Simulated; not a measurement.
**LaP: density, localisation and related maps**

The calculation's input:

```
crystal:
  lattice:
    - [0.0, 3.3164090019, 3.3164090019]
    - [3.3164090019, 0.0, 3.3164090019]
    - [3.3164090019, 3.3164090019, 0.0]
  atoms:
    - { symbol: La, position: [0.0, 0.0, 0.0] }
    - { symbol: P, position: [0.25, 0.25, 0.25] }
kpoints:
  mp_grid: { grid: [4, 4, 4] }
hamiltonian:
  xc: hse06
scf:
  occupations: { method: fixed }
  n_extra_bands: 4
output:
  forces: true
  stress: true
  eigenvalues: true
  write_density: true
  write_potential: true
  elf: true
  volumetric_format: npy
```

Command:

```sh
dft run input.yaml --threads 4 --pin off --max-ram 3686MiB --backend cpu --events-out ev --progress --plain --runs-dir out
```

Below, planes, directions and counts refer to the conventional cell (a = 6.63 Å, b = 6.63 Å, c = 6.63 Å, α = 90.00°, β = 90.00°, γ = 90.00°).

Space group F-43m; started from the zincblende prototype, which need not be the ambient phase.

All numbers below come from an electronic-structure code, DFT, HSE06, plane waves, PAW.

In a PAW calculation such maps are meaningful between the atoms, not at the nuclei.

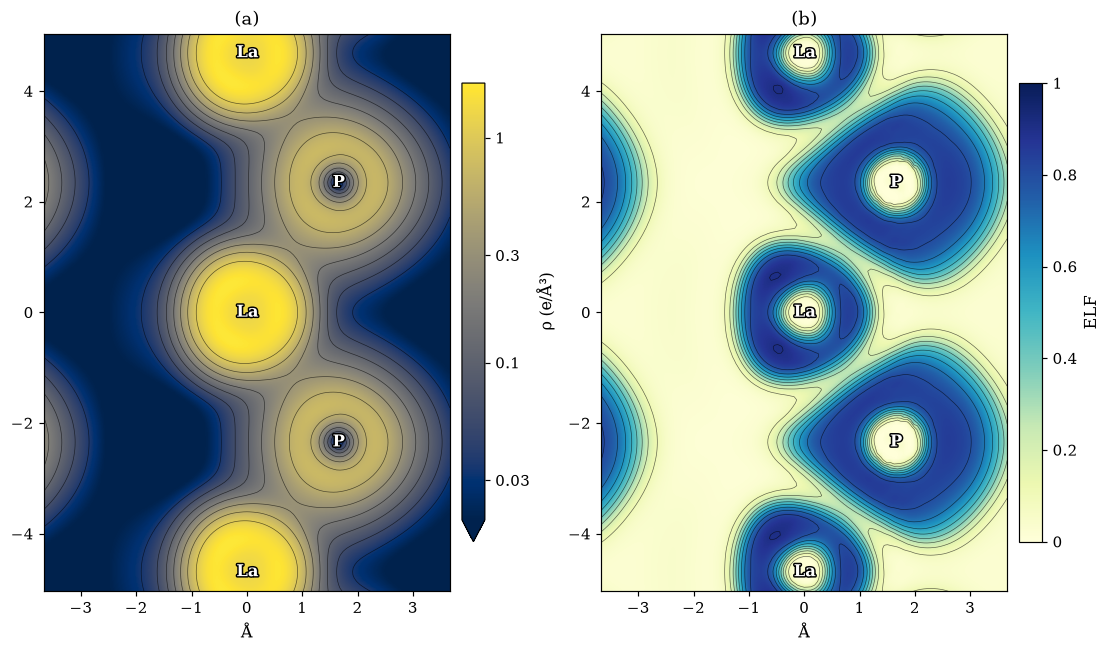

Figure 1. (a) valence electron density; (b) ELF on the (110) plane of the conventional cell.

Question: Read the bonding off the picture.

Answer:
- Atoms in the plane: La and P.
- La–P (2.87 Å): ρ at the midpoint is about 0.31 e/Å³; the ELF peaks at about 0.85 in the valence shell of P, 0.9 Å from its nucleus, and drops to about 0.25 between the two atoms.
- Between the atoms the lowest density in this plane is 0.009 e/Å³.
- The features right at La lie inside the PAW spheres, where the map follows smoothed inner orbitals and isn't to be read closely.

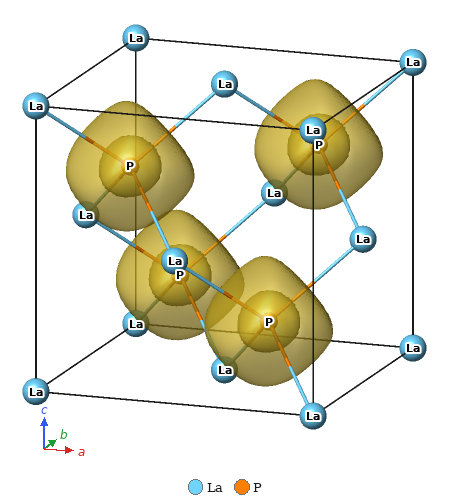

Figure 2. Isosurface of the ELF at 0.75 (yellow), seen slightly off an axis. Core shells and regions of very low density are left out. Sticks mark near contacts.

Question: What do the ELF domains correspond to?

Answer: The ELF exceeds this value in four regions wrapped around P (the valence shell of each), counted in one cell of 8 atoms. Any copies at cell faces, edges or corners count once.

Question: Metal or insulator at this level of theory?

Answer: It is gapped, with a Kohn–Sham gap of 2.1 eV on the k-point mesh (the band edges may lie off the mesh, which would make the gap smaller).

The HSE06 single point behind this (2 atoms in its input) needed 24 s (wall time) on 4 threads (processor not recorded). The program was a development build.
